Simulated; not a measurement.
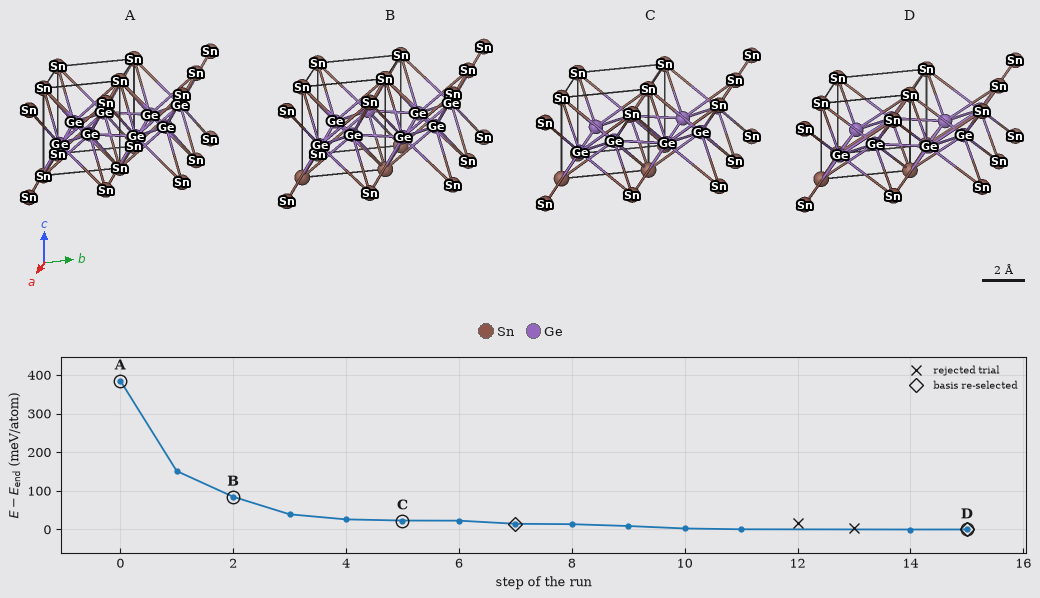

Frames of a relaxation of crystalline SnGe2 (a generated structure, set up in P6/mmm) (coarse preliminary run), marked on the history of the run. Style: ball-and-stick. Shown: the cell of the calculation, repeated 2 × 2 × 1 with one cell outlined, slightly off an axis.

Level of theory: DFT PBE, scalar-relativistic, plane waves, PAW. Set-up: plane-wave cutoff 420 eV; k-point mesh 6 × 6 × 4; occupations gaussian; smearing width 0.1 eV; no spin polarisation; cell and atoms relaxed; force threshold 0.04 eV/Å; at most 70 steps.

**Describe the path.**

No atom moves by more than 0.005 Å relative to the cell. Cell: a = b 3.946 → 4.592 Å (+16.4 %), c 4.410 → 3.828 Å (−13.2 %). Volume +17.5 %. Near-neighbour distances that change, for instance: Ge–Ge 2.278 → 2.651 Å, Ge–Sn 3.171 → 3.270 Å. The space group stays P6/mmm (No. 191). The energy falls by 386 meV per atom in 11 accepted moves (15 points after the start). All forces vanish by symmetry, so only the cell relaxes. Pressure: 20.06 GPa at the start and −0.09 GPa at the end. The line search rejected the trial steps at points 12, 13 of the run, counted from 0. The SCF was repeated twice at an unchanged geometry on a basis and grid sized afresh for the cell, which shifted the energy by 8.1 meV per atom at most. Energy changes below include the shifts from bases selected anew. From step 0 to 2: volume +23.0 %, energy −301 meV per atom. From step 2 to 5: volume −2.0 %, energy −61.7 meV per atom. From step 5 to 15: volume −2.5 %, energy −23.1 meV per atom.

The PBE cell relaxation behind this (3 atoms in its input) took 73 s of wall time on one thread of Intel Xeon at 2.5 GHz (Skylake/Cascade Lake), with a peak memory of 0.39 GiB. Launch command: `dft run input.yaml --threads 1 --pin off --max-ram 2560MiB --backend cpu --events-out ev --progress --plain --runs-dir out`. The host was shared with other jobs. The program was a development build.
